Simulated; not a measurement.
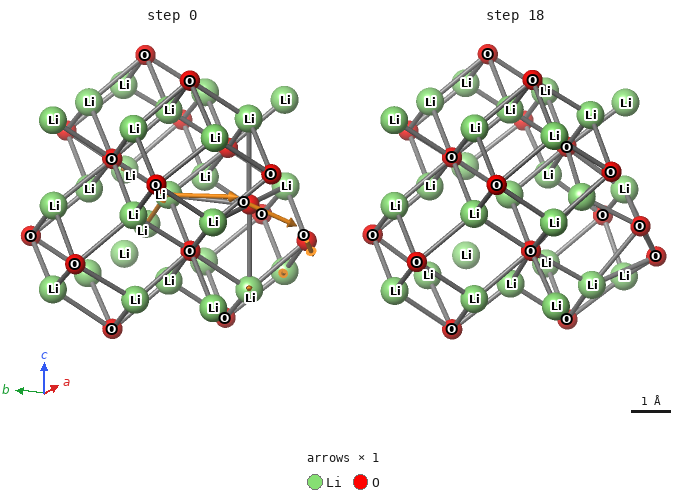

The structure of a defect cell of composition Li64O32 before (left) and after (right) a relaxation, at one scale. The orange arrows give the displacements, at their true length.

A ball-and-stick model of the atoms within 4.2 Å of the atom that moves most (axes of the cell of the calculation (origin shifted)), seen from a free direction.

These are results of DFT, PBEsol, PAW, plane waves, not measurements. Settings: plane-wave cutoff 420 eV; k-point mesh 1 × 1 × 1; mesh shifted by (0.25, 0.25, 0.25); no spin polarisation; atoms relaxed in a fixed cell; force threshold 0.03 eV/Å; at most 80 steps.

Q: What changed between the two?

A: Over 17 accepted moves (18 points after the start) the energy falls by 14.088 eV per cell of the calculation. The largest force component goes from 3 to 0.0087 eV/Å. The line search rejected the trial step at point 15 of the run, counted from 0. A Li atom moves most: 2.10 Å roughly along −b. Largest moves by element: Li 2.10 Å, O 1.41 Å. The lattice vectors keep their values. Some distances before and after: Li–Li 2.291 → 4.429 Å, Li–Li 2.020 → 4.037 Å, Li–O 3.759 → 1.938 Å, Li–O 1.906 → 3.547 Å. New near contacts form: Li–O (3.19 → 1.97 Å), Li–O (3.24 → 1.97 Å), Li–O (3.25 → 1.97 Å), Li–O (3.76 → 1.94 Å). Near contacts open: Li–O (1.91 → 3.55 Å), Li–O (2.28 → 3.29 Å), Li–O (2.30 → 3.29 Å). Among the angles between lasting bonds that change: O–Li–O 108.9° → 114.1°, O–Li–O 108.0° → 111.1°, O–Li–O 111.2° → 114.0°. Cost: 120 s on 8 threads of Intel(R) Xeon(R) Platinum 8488C, peak memory 1.6 GiB.
